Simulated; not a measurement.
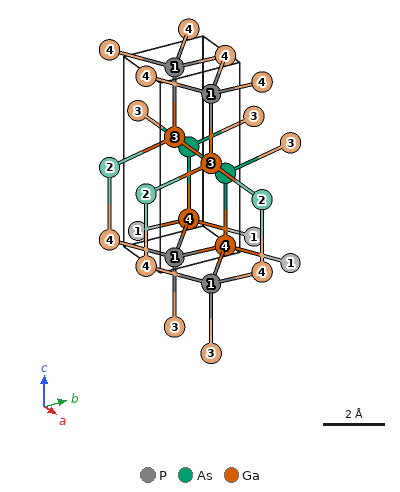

**Figure 1.** The structure (ball-and-stick view of the cell of the calculation, repeated 2 × 1 × 1, seen slightly off an axis; neighbours outside the cell are drawn fainter; atoms are numbered from 1 in the order of the input). Near neighbours in the crystal (not all of them lie inside the picture): P has 4 Ga at 2.37 to 2.39 Å; As has 4 Ga at 2.42 to 2.46 Å; Ga has 3 As at 2.42 Å and 1 P at 2.37 Å; Ga has 1 As at 2.46 Å and 3 P at 2.39 Å.

## Run report: Ga$_{2}$AsP, band-structure calculation (part 1 of 2)

System: Ga$_{2}$AsP (P3m1, 4 atoms in the cell).
Method: DFT, HSE06, plane waves, PAW, no spin polarisation (unnamed code).

The structure was built on a prototype by a generator; it need not be a known phase. The geometry comes from this level: r2SCAN. Figures and captions count atoms from 1; the log counts them from 0 in places.

**The input**
```yaml
crystal:
  lattice:
    - [3.9183897692, 0.0, 0.0]
    - [-1.9591948846, 3.3934250821, 0.0]
    - [0.0, 0.0, 6.4588142288]
  atoms:
    - { symbol: P, position: [0.6666666667, 0.3333333333, -0.0001326268] }
    - { symbol: As, position: [0.3333333333, 0.6666666667, 0.498840844] }
    - { symbol: Ga, position: [0.6666666667, 0.3333333333, 0.6329185599] }
    - { symbol: Ga, position: [0.3333333333, 0.6666666667, 0.1183732228] }
kpoints:
  mp_grid: { grid: [6, 6, 4] }
  band_path:
    path:
      - [0.0, 0.0, 0.0]
      - [0.5, 0.0, 0.0]
      - [0.3333333333, 0.3333333333, 0.0]
      - [0.0, 0.0, 0.5]
      - [0.5, 0.0, 0.5]
      - [0.3333333333, 0.3333333333, 0.5]
    npoints: 1
hamiltonian:
  xc: hse06
scf:
  occupations: { method: fixed }
  n_extra_bands: 5
output:
  forces: true
  stress: true
  eigenvalues: true
  write_density: true
  write_potential: true
  elf: true
  volumetric_format: npy
```

Run as:
```bash
dft run input.yaml --threads 2 --pin off --max-ram 2211MiB --backend cpu --events-out ev --progress --plain --runs-dir out
```

**What the program printed**
```
Warning: output.stress: scf.convergence.dr2_threshold = 1e-7 eV (the SCF's general default) is looser than the 4e-10 eV advised for a printed stress (1e-10 eV for each atom of the cell: 4). What an SCF threshold leaves in a stress goes as its square root, and in the free energy as the threshold itself, and one threshold admits the most on a small cell: of the crystals measured, under no hybrid functional and no lock of the moments, on runs that ended without the residual-converged pass, on stresses that held no estimate of that error, the worst erred by over 100 MPa in a component at 1e-7 eV an atom and by under 5 at 1e-10. Set scf.convergence.dr2_threshold to 4e-10 eV or tighter. The threshold is an SCF's pass mark: one that does not reach it within its budget of iterations ends unconverged, or closes short of it on a stop that the run arms, and scf.convergence.dr2_threshold's page says what that costs each kind of run
Warning: output.stress: scf.exx.energy_threshold = 1e-6 eV is looser than the 4e-8 eV advised for a stress under a hybrid functional (1e-8 eV for each atom of the cell: 4). Every SCF of the exchange loop can meet its threshold on dr2 while the loop round them stops early: no threshold on dr2 bounds what that leaves in the stress. Set scf.exx.energy_threshold to 4e-8 eV or tighter. The threshold is the loop's pass mark: a loop that does not reach it within its budget of cycles ends unconverged, and scf.exx.energy_threshold's page has the law
scf.n_extra_bands = 5 over 23 filled bands (N_el = 46.0): the run solves 28 bands
Engine: dft, aarch64-unknown-linux-gnu
Pseudopotentials: kind: paw
Pseudopotential: P, paw, valence charge 5, recommended cutoff 420 eV (normal), P.paw
Pseudopotential: As, paw, valence charge 15, recommended cutoff 420 eV (normal), As.paw
Pseudopotential: Ga, paw, valence charge 13, recommended cutoff 420 eV (normal), Ga.paw
Functional definition: HSE06
  parameter a = 0.25
  parameter omega = 0.11/bohr
  exchange = pbe_x - a*pbe_x_sr(omega) + a*exact_x_sr(omega)
  correlation = pbe_c
davidson cushion auto → on  (no smearing: the cushion is to keep the highest requested band from converging to the state above it; pin scf.eigensolver.cushion to override)
Crystal: 4 atoms, lattice volume = 85.881 Å³
Basis set: ecut = 420 eV, 1713 PW (Γ), exchange–correlation on 54×54×90 points (8 copies of the dense FFT grid, shifted against one another)
Bands: 28, of which v1, the nominal top of the filled ones, is band 23 counted from 1 (22 counted from 0)
Symmetry: 6 space group operations
Space group: P3m1 (ITA 156), of the structure as read, at distance tolerance 4.4e-5 Å
k-points: 24 of 144 (time reversal used)
Non-local potential: P, projectors of the file, l = 0: 2, l = 1: 2, l = 2: 2
Non-local potential: As, projectors of the file, l = 0: 2, l = 1: 2, l = 2: 3, l = 3: 1
Non-local potential: Ga, projectors of the file, l = 0: 2, l = 1: 2, l = 2: 3, l = 3: 1
PAW form: soft (Blöchl's): semilocal exchange-correlation on the pseudo side does not see the compensation charge
PAW frozen core: P, regenerated for the run's functional, and the local potential with it (the file was generated under x = pbe(κ = 0.804, μ = 0.2195149727645171), c = pbe(β = 0.06672455060314922))
PAW frozen core: As, regenerated for the run's functional, and the local potential with it (the file was generated under x = pbe(κ = 0.804, μ = 0.2195149727645171), c = pbe(β = 0.06672455060314922))
PAW frozen core: Ga, regenerated for the run's functional, and the local potential with it (the file was generated under x = pbe(κ = 0.804, μ = 0.2195149727645171), c = pbe(β = 0.06672455060314922))
PAW one-centre angular grid: P, 110 points (default); XC on 64 Gauss nodes
PAW one-centre angular grid: As, 590 points (default); XC on 64 Gauss nodes
PAW one-centre angular grid: Ga, 590 points (default); XC on 64 Gauss nodes
Initial density: superposition of atomic densities (neutral atoms: chi_scale 0, normalization atom), corrected by the library's trained network
Initial wavefunctions: pseudopotential atomic-orbital guess
Functional: x = pbe(κ = 0.804, μ = 0.2195149727645171), c = pbe(β = 0.06672455060314922), warm-up for x = pbe(κ = 0.804, μ = 0.2195149727645171) + 0.25 (exact − pbe) at short range (hse, ω = 0.20786987370883472 Å⁻¹), c = pbe(β = 0.06672455060314922); HSE06 as pw.x's `hse` composes it (authors' and Libxc's form: `xc: wpbeh`)
SCF iter   1: F=—  HF=-13179.290699 eV  |F-HF|=—  |Δ(HF+E_count)|=         —  Δρ=1.47e-3  dr2=3.33e-3  ethr=1.77e-3  ⟨swp⟩=7.3  Hψ=2841  notcnv=0
preconditioner: auto → none  [insulator: Δε(μ)=0.898 eV  Ē_g=14.260 eV  n_scr=22 (ndim 8)  ℏωp=24.0 eV  f_vac=0.048]
SCF iter   2: F=—  HF=-13179.290610 eV  |F-HF|=—  |Δ(HF+E_count)|=   8.85e-5  Δρ=5.28e-4  dr2=3.70e-4  ethr=7.25e-6  ⟨swp⟩=5.0  Hψ=2407  notcnv=0  defer=2
SCF iter   3: F=-13179.290630 eV  HF=-13179.290601 eV  |F-HF|=2.91e-5  |Δ(HF+E_count)|=   9.30e-6  Δρ=2.45e-4  dr2=6.47e-5  ethr=8.05e-7  ⟨swp⟩=3.9  Hψ=1992  notcnv=0
SCF 1 stopped early in 3 iterations: F = -13179.290630 eV  dr2 = 6.47e-5
  greatest PAW one-centre occupation: 0.999 electrons in one spin orbital (limit 2), on the As atom at site 1 (counted from 0), in its partial waves of l = 2
Initial density: handed on by an earlier stage of this run
Initial wavefunctions: those handed on with the density
Functional: x = pbe(κ = 0.804, μ = 0.2195149727645171) + 0.25 (exact − pbe) at short range (hse, ω = 0.20786987370883472 Å⁻¹), c = pbe(β = 0.06672455060314922); HSE06 as pw.x's `hse` composes it (authors' and Libxc's form: `xc: wpbeh`)
Exchange kernel: α = 0.2500, screened, ω = 0.2079 Å⁻¹, Wigner–Seitz truncation, v(0) = 1046.7104 eV·Å³, q-mesh 6×6×4, nearest image of the exchange supercell L = 23.51 Å, pair-density grid 18×18×27, without the augmentation charges, whose exchange is taken in its separable form by FFT convolution over the k-point mesh (sized by the pseudopotential files, 24×24×45 at the most), smooth part of the exact exchange by density-matrix convolution
Frozen-core exchange: fock
SCF iter   1: F=—  HF=-13182.140542 eV  |F-HF|=—  |Δ(HF+E_count)|=         —  Δρ=1.30e-2  dr2=5.76e-2  ethr=1.41e-6  ⟨swp⟩=7.5  Hψ=3601  notcnv=0
preconditioner: auto → none  [insulator: Δε(μ)=1.618 eV  Ē_g=16.925 eV  n_scr=22 (ndim 8)  ℏωp=24.0 eV  f_vac=0.046]
SCF iter   2: F=—  HF=-13182.106280 eV  |F-HF|=—  |Δ(HF+E_count)|=   3.43e-2  Δρ=2.78e-3  dr2=5.47e-3  ethr=1.41e-6  ⟨swp⟩=4.2  Hψ=2836  notcnv=0
SCF iter   3: F=—  HF=-13182.122324 eV  |F-HF|=—  |Δ(HF+E_count)|=   1.60e-2  Δρ=3.20e-3  dr2=3.10e-3  ethr=1.41e-6  ⟨swp⟩=4.0  Hψ=2777  notcnv=0
SCF iter   4: F=—  HF=-13182.122000 eV  |F-HF|=—  |Δ(HF+E_count)|=   3.24e-4  Δρ=1.16e-3  dr2=5.53e-4  ethr=1.41e-6  ⟨swp⟩=3.0  Hψ=1892  notcnv=0
iter 5 solved again at ethr=7.53e-8 eV; its pass at ethr=8.12e-7 eV (dr2=3.46e-5 eV) is discarded
SCF iter   5: F=—  HF=-13182.122028 eV  |F-HF|=—  |Δ(HF+E_count)|=   2.77e-5  Δρ=1.24e-4  dr2=6.83e-5  ethr=7.53e-8  ⟨swp⟩=2.3  Hψ=3066  notcnv=0
SCF iter   6: F=—  HF=-13182.122466 eV  |F-HF|=—  |Δ(HF+E_count)|=   4.39e-4  Δρ=2.33e-4  dr2=2.41e-5  ethr=7.53e-8  ⟨swp⟩=4.0  Hψ=2461  notcnv=0
SCF iter   7: F=-13182.122451 eV  HF=-13182.122451 eV  |F-HF|=2.45e-7  |Δ(HF+E_count)|=   1.57e-5  Δρ=1.57e-5  dr2=7.72e-7  ethr=5.12e-8  ⟨swp⟩=4.0  Hψ=1999  notcnv=0
SCF 2 stopped early in 7 iterations: F = -13182.122451 eV  dr2 = 7.72e-7
  Residual-converged pass: ⟨swp⟩=3.9  Hψ=2000  notcnv=0  max |occ|·‖R‖ = 6.6e-6 eV (tolerance 6.7e-6 eV)  dr2=7.76e-7  dr2_onsite=2.36e-8  max |Δocc| = 0.0e0
hybrid outer 1: dexx = +1.962e-2 eV, tail = 9.39e-5 eV
Exchange kernel: α = 0.2500, screened, ω = 0.2079 Å⁻¹, Wigner–Seitz truncation, v(0) = 1046.7104 eV·Å³, q-mesh 6×6×4, nearest image of the exchange supercell L = 23.51 Å, pair-density grid 18×18×27, without the augmentation charges, whose exchange is taken in its separable form by FFT convolution over the k-point mesh (sized by the pseudopotential files, 24×24×45 at the most), smooth part of the exact exchange by density-matrix convolution
Frozen-core exchange: fock
SCF iter   1: F=—  HF=-13182.122377 eV  |F-HF|=—  |Δ(HF+E_count)|=         —  Δρ=6.66e-5  dr2=5.19e-6  ethr=1.02e-6  ⟨swp⟩=3.1  Hψ=1586  notcnv=0
preconditioner: auto → none  [insulator: Δε(μ)=1.658 eV  Ē_g=16.744 eV  n_scr=22 (ndim 8)  ℏωp=24.0 eV  f_vac=0.046]
SCF iter   2: F=—  HF=-13182.122377 eV  |F-HF|=—  |Δ(HF+E_count)|=   4.56e-7  Δρ=2.86e-5  dr2=7.01e-7  ethr=9.61e-9  ⟨swp⟩=4.0  Hψ=2504  notcnv=0
SCF iter   3: F=—  HF=-13182.122379 eV  |F-HF|=—  |Δ(HF+E_count)|=   1.89e-6  Δρ=1.71e-5  dr2=2.80e-7  ethr=8.65e-10  ⟨swp⟩=4.5  Hψ=2198  notcnv=0
SCF iter   4: F=—  HF=-13182.122379 eV  |F-HF|=—  |Δ(HF+E_count)|=   7.17e-8  Δρ=1.71e-6  dr2=9.85e-9  ethr=5.48e-10  ⟨swp⟩=3.0  Hψ=1825  notcnv=0
SCF iter   5: F=—  HF=-13182.122379 eV  |F-HF|=—  |Δ(HF+E_count)|=   3.50e-8  Δρ=1.83e-6  dr2=5.65e-9  ethr=1.02e-11  ⟨swp⟩=5.3  Hψ=2442  notcnv=0  defer=3
SCF iter   6: F=-13182.122379 eV  HF=-13182.122379 eV  |F-HF|=2.80e-10  |Δ(HF+E_count)|=   6.33e-9  Δρ=4.49e-7  dr2=4.42e-10  ethr=1.02e-11  ⟨swp⟩=4.0  Hψ=2340  notcnv=0
SCF 3 converged in 6 iterations: F = -13182.122379 eV  dr2 = 4.42e-10
  Residual-converged pass: ⟨swp⟩=2.7  Hψ=1252  notcnv=0  max |occ|·‖R‖ = 6.2e-7 eV (tolerance 6.3e-7 eV)  dr2=4.43e-10  dr2_onsite=4.73e-10  max |Δocc| = 0.0e0
```

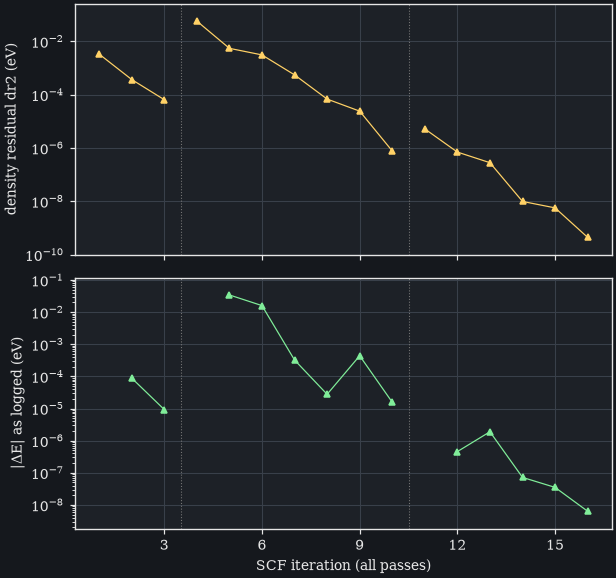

**Figure 2.** Convergence of the self-consistent field: density residual dr2 and size of the energy change against the SCF iteration. The run starts with a semilocal functional; after that each stretch between dotted lines is one SCF of the hybrid functional between two exact rebuilds of the exchange operator by the outer loop. Early passes are stopped at a loose threshold. The passes take 3, 7 and 6 iterations.

```
hybrid outer 2: dexx = +2.284e-6 eV, tail = 5.31e-8 eV, Δε = 3.12e-3 eV (about 9.93e-5 eV left of the loop's levels), ΔF = 3.18e-3 eV/Å (tail 9.30e-4)
NSCF: frozen V_eff on 6 k-points
hybrid SCF converged: 2 outer / 13 inner (+3 warm-up), last move |dexx| = 2.28e-6 eV, tail = 5.31e-8 eV
Stability not checked: this state was not tested for a lower state beside it, because the functional holds exact exchange (a hybrid, or Hartree-Fock), whose exchange loop this test does not read (fock_operator; see scf.lower_state_search)
Free energy (F): -13182.122379 eV
Frozen-core exchange: fock
Harris-Foulkes:  -13182.122379 eV  (|F-HF|=2.80e-10)
Internal energy: -13182.122379 eV  (E = F + TS)
E sigma→0 (E₀):  -13182.122379 eV
Fermi energy:    7.412848 eV
--- Per-component energies (eV) ---
  E_band       = -486.644810
  E_kinetic    = 402.793721
  E_local      = -6409.398124  (includes V_loc(G=0)·N_el)
  E_nonlocal   = 215.237849
  E_hartree    = 3143.385465
  E_xc         = -224.919741
  E_vxc        = -205.701808  (∫ρ·V_xc dr)
  E_exx        = -165.618908  (= α·E_x^exact, valence–valence)
  E_paw        = -6276.334858  (= ΣΔE_a)
  E_vpaw       = -445.109969  (= ΣTr[D̂ρ^β])
  E_aug_tail   = -0.000214  (compensation charges beyond the density's cutoff)
  E_ewald      = -3866.656164
  E_core_change = -0.611404  (= ΣΔE_core)
  E_smearing   = -0.000000  (= −TS)
  E_closure    = 0.000000  (closes the sum)
  Σ components = -13182.122379   (vs F -13182.122379, Δ=0.00e0)
--- Forces (eV/Å), atoms counted from 1 ---
  atom   1  P     -0.00000000     0.00000000     0.01522704
  atom   2  As    -0.00000000    -0.00000000    -0.00311987
  atom   3  Ga     0.00000000     0.00000000     0.00369903
  atom   4  Ga     0.00000000    -0.00000000    -0.01607190
  max |Σ_I F_I| component: 2.66e-4 eV/Å
--- Stress (GPa, compression-positive) ---
        0.656918       0.000000      -0.000000
        0.000000       0.656918      -0.000000
       -0.000000       0.000000       0.552927
  P = ⅓ Tr σ = 0.6223 GPa (6.223 kbar)
--- Band table (eV; the first three rows and the last of 24) ---
```

The HSE06 single point behind this (4 atoms in its input) took 5.3 min on 2 threads of Arm Neoverse N1. The host was shared, so the time is rough. The unnamed code was a development build.
